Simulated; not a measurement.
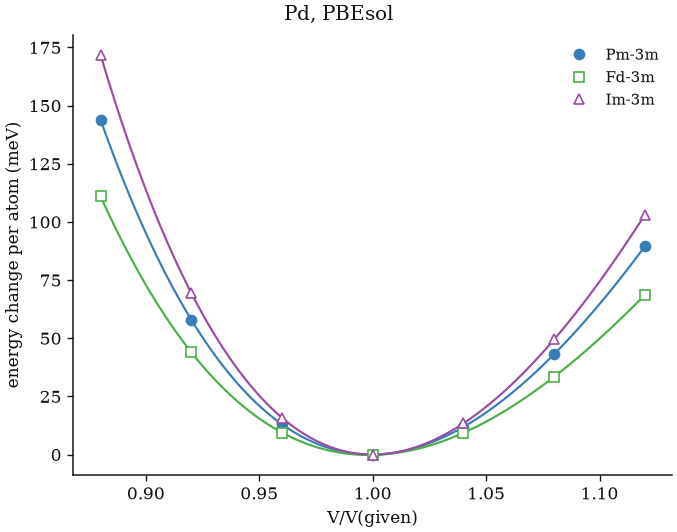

The picture above shows the energy change per atom against V/V(given), with one curve for each structure, for Pd. Each energy curve has its own zero, so the curves don't rank the structures.

How it was computed, with an electronic-structure code: plane-wave DFT, scalar-relativistic PAW made under PBE with cores redone for the functional, no dispersion; the given relaxed cell is scaled uniformly, energy at zero smearing counts from the unscaled cell, pressure at the given Fermi-Dirac smearing is positive in compression. Level: PBEsol, spin-polarised.

wave cutoff 420 eV; smearing width 0.05 eV.

Settings that differ: Pm-3m: k mesh 14×14×14; Fd-3m: k mesh 11×11×11; Im-3m: k mesh 16×16×16; V(given) differs: Pm-3m 16.90 Å³/atom, Fd-3m 22.99 Å³/atom, Im-3m 14.68 Å³/atom.

Q: Order the curves by fitted bulk modulus, smallest first.

A: Fd-3m 84, Pm-3m 147, Im-3m 199 GPa.

Limits of the calculation: search for a lower magnetic state is off.

Time and hardware: 21 timed runs behind this (PBEsol equation of state) needed 2.8 to 6.3 s of wall time each (median 3.8 s), on 2 threads of Arm Neoverse V1 (where recorded). Some hosts were shared, and the program was a development build.
